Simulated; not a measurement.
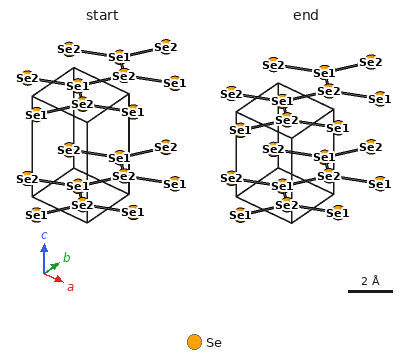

The structure of solid Se (a generated structure, set up in P6/mmm) before (left) and after (right) a relaxation, at one scale.

A ball-and-stick model of the cell of the calculation, repeated 1 × 2 × 1 with one cell outlined, seen slightly off an axis.

Computed with DFT PBE, scalar-relativistic, plane waves, PAW.

Input file:
```yaml
crystal:
  lattice:
    - [4.4404610601, 0.0, 0.0]
    - [-2.22023053, 3.8455520825, 0.0]
    - [0.0, 0.0, 4.8573938945]
  atoms:
    - { symbol: Se, position: [0.3333333333, 0.6666666667, 0.0] }
    - { symbol: Se, position: [0.6666666667, 0.3333333333, 0.0] }
basis:
  ecutwfc: 420
kpoints:
  mp_grid: { grid: [12, 12, 12] }
hamiltonian:
  xc: pbe
scf:
  occupations: { method: gaussian, width: 0.1 }
output:
  forces: true
  stress: true
  eigenvalues: true
  write_density: true
  write_potential: true
  elf: true
  volumetric_format: npy
relax:
  adjacent_minimum: "off"
  f_tol: 0.01
  max_steps: 80
  cell: { stress_tol: 0.05 }
```

Launched with:
```bash
dft run input.yaml --threads 1 --pin off --max-ram 2560MiB --backend cpu --events-out ev --progress --plain --runs-dir out
```

**Describe what moved and what it gained.**

The atoms keep their places relative to the cell (all moves are under 0.005 Å). The volume changes by −14.0 %, with a = b 4.440 → 4.480 Å (+0.9 %), c 4.857 → 4.102 Å (−15.5 %). Some distances before and after: Se1–Se2 2.564 → 2.587 Å. The space group stays P6/mmm (No. 191). Over 9 accepted moves (10 points after the start) the energy falls by 4.0 meV per atom. All forces vanish by symmetry, so only the cell relaxes. The pressure goes from 0.63 to 0.00 GPa. The SCF was repeated once at an unchanged geometry on a basis and grid sized afresh for the cell, which shifted the energy by 0.1 meV per atom at most.

Limits of the set-up: without a dispersion correction the spacing of layers or molecules that only dispersion holds together is unreliable.

Time and hardware: the PBE cell relaxation behind this (2 atoms in its input) needed 4.8 min of wall time on one thread of Arm Neoverse N1, with a peak memory of 0.47 GiB. The host was shared, and the program was a development build.
